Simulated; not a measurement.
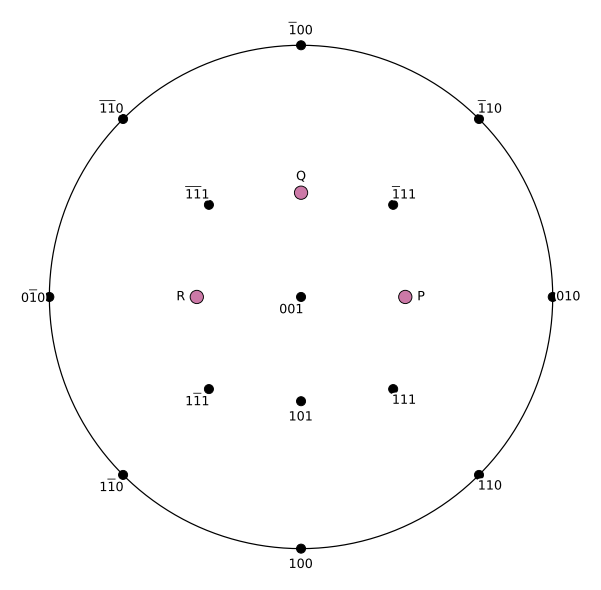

Stereographic projection of plane normals (upper hemisphere) centred on (0 0 1). Crystal: Y, coordinates from a relaxation with DFT, PAW plane waves, pbe; the starting structure was generated, so it need not be a known form of this composition. Geometry calculated from the standardised cell; symmetry tolerance 0.002 Å.

a = 4.046 Å, b = 4.046 Å, c = 4.046 Å, α = 90.00°, β = 90.00°, γ = 90.00°.

Index the poles marked P, Q, R.

P is (0 1 1), 45.0° from the centre; Q is (−1 0 1), 45.0° from the centre; R is (0 −1 1), 45.0° from the centre.

What is the angle between the normals of (−1 −1 0) and (0 −1 0), and what are their d_hkl = 1/|g|?

45.0°; d = 2.861 Å and 4.046 Å.

Timing: the run behind this took 12 s (wall time) on 2 threads of Arm Neoverse N1, with a peak memory of 0.36 GiB. The host was shared, so the time is rough. The program was a development build.
